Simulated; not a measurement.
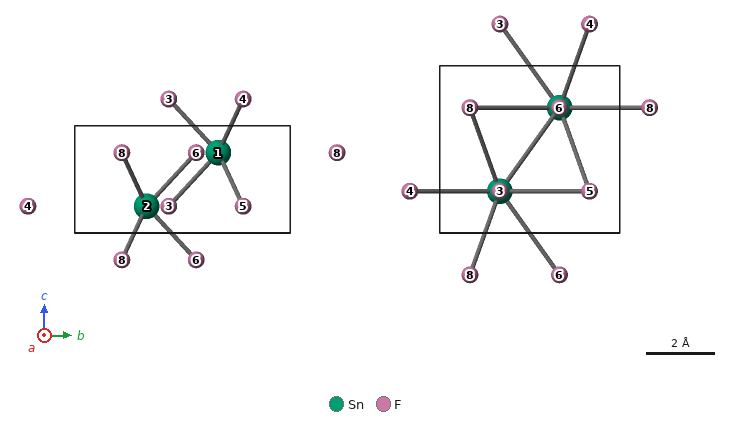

Two geometries of a crystal of SnF$_{3}$ (built on the TiPt3-194 type type), drawn at one scale. One is the start of a relaxation, the other its converged end. Style: ball-and-stick. Shown: the cell of the calculation, along the a axis.

Level of theory: DFT, PBEsol, plane waves, PAW. Set-up: plane-wave cutoff 420 eV; k-point mesh 6 × 6 × 4; occupations fermi dirac; smearing width 0.03 eV; no spin polarisation; cell and atoms relaxed; force threshold 0.01 eV/Å; at most 120 steps.

Which one is relaxed?

Answer. The left one is the relaxed one. The largest moves relative to the cell, 0.65 Å, are those of F atoms. Sn stays in place. The volume changes by −8.0 %, with a = b 6.178 → 7.400 Å (+19.8 %), c 4.977 → 3.191 Å (−35.9 %). Near-neighbour distances that change, for instance: F–Sn 3.058 → 2.173 Å, F–Sn 3.089 → 3.758 Å. The space group stays P6_3/mmc (No. 194). Over 25 accepted moves (32 points after the start) the energy falls by 9.480 eV per cell of the calculation. The largest force component goes from 0.89 to 0.0018 eV/Å. Pressure: −13.64 GPa at the start and 0.02 GPa at the end. At 7 points the geometry stayed and the basis and grid were re-selected for the new cell (energy shift of 69.2 meV per cell of the calculation at most each time).

Limits of the set-up: without a dispersion correction the spacing of layers or molecules that only dispersion holds together is unreliable.

Cost: the PBEsol relaxation behind this (8 atoms in its input) took 98 s of wall time on 4 threads of Arm Neoverse V1, with a peak memory of 0.57 GiB. Launch command: `dft run input.yaml --threads 4 --pin off --max-ram 4608MiB --backend cpu --events-out ev --progress --plain --runs-dir out`. The host was shared with other jobs. The program was a development build.
